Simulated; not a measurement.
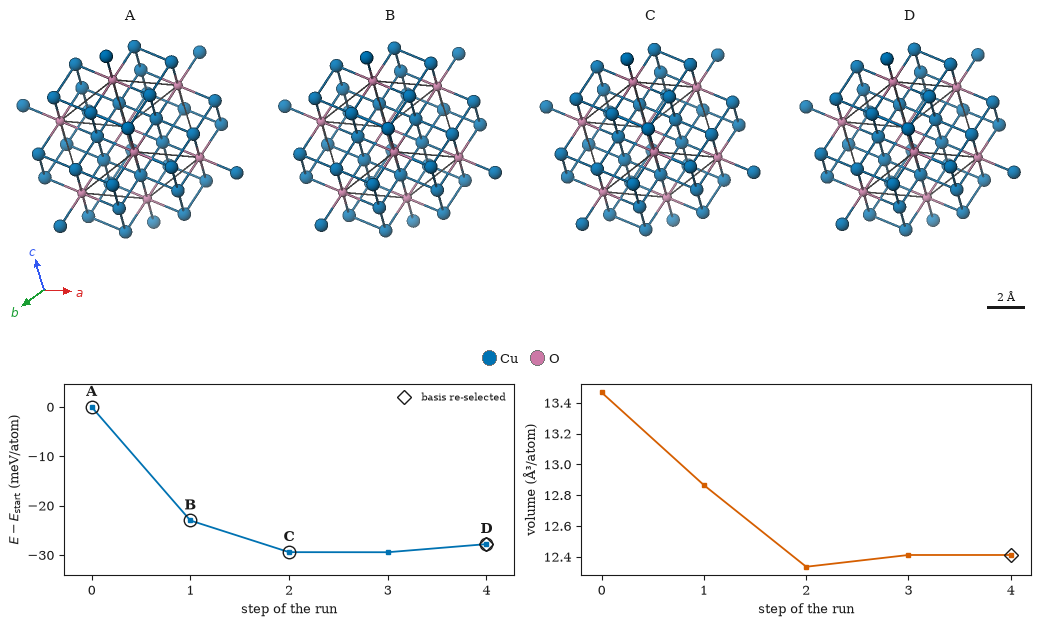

Frames of a relaxation of a crystal of Cu3O (a generated structure, set up in Im-3m) (coarse preliminary run), marked on the history of the run. Style: ball-and-stick. Shown: the cell of the calculation, from a free direction.

The calculation used DFT PBE, scalar-relativistic, plane waves, PAW.

Input
```yaml
crystal:
  lattice:
    - [-2.37918715, 2.37918715, 2.37918715]
    - [2.37918715, -2.37918715, 2.37918715]
    - [2.37918715, 2.37918715, -2.37918715]
  atoms:
    - { symbol: Cu, position: [0.0, 0.5, 0.5], spin: 1.0 }
    - { symbol: Cu, position: [0.5, 0.0, 0.5], spin: 1.0 }
    - { symbol: Cu, position: [0.5, 0.5, 0.0], spin: 1.0 }
    - { symbol: O, position: [0.0, 0.0, 0.0] }
basis:
  ecutwfc: 420
kpoints:
  mp_grid: { grid: [6, 6, 6] }
hamiltonian:
  xc: pbe
scf:
  occupations: { method: gaussian, width: 0.1 }
  lower_state_search: "off"
output:
  forces: true
  stress: true
  eigenvalues: true
  populations: true
magnetization:
  spin_polarized: true
relax:
  adjacent_minimum: "off"
  f_tol: 0.04
  max_steps: 70
  cell: { stress_tol: 0.4 }
```

Launched with:
```bash
dft run input.yaml --threads 1 --pin off --max-ram 2560MiB --backend cpu --events-out ev --progress --plain --runs-dir out
```

Q: Describe the path.

A: No atom moves by more than 0.005 Å relative to the cell. The drawn cell changes as follows: a = b = c 4.121 → 4.010 Å (−2.7 %); the volume changes by −7.8 %. Some distances before and after: Cu1–Cu2 2.379 → 2.315 Å, Cu1–O4 2.379 → 2.315 Å. The space group stays Im-3m (No. 229). The energy falls by 27.8 meV per atom in 3 accepted moves (4 points after the start). All forces vanish by symmetry, so only the cell relaxes. Pressure: −7.68 GPa at the start and −0.12 GPa at the end. The SCF was repeated once at an unchanged geometry on a basis and grid sized afresh for the cell, which shifted the energy by 1.6 meV per atom at most. The program noted that the starting moments weren't kept. Energy changes below include the shifts from bases selected anew. From step 0 to 1: volume −4.5 %, energy −23.0 meV per atom. From step 1 to 2: volume −4.1 %, energy −6.4 meV per atom. From step 2 to 4: volume +0.6 %, energy +1.6 meV per atom.

| step | E − E(0), meV/atom | pressure, GPa | volume, Å³/atom | note |
| --- | --- | --- | --- | --- |
| 0 | 0.00 | -7.68 | 13.467 |  |
| 1 | -22.99 | -3.77 | 12.866 |  |
| 2 | -29.40 | 0.72 | 12.336 |  |
| 3 | -29.41 | 0.00 | 12.412 |  |
| 4 | -27.77 | -0.12 | 12.412 | same geometry, new basis |

Run time: a run of the PBE cell relaxation behind this (4 atoms in its input) needed 24 s (wall time) on one thread of Arm Neoverse V2, with a peak memory of 0.34 GiB. The host was shared, so the time is rough. The program was a development build.
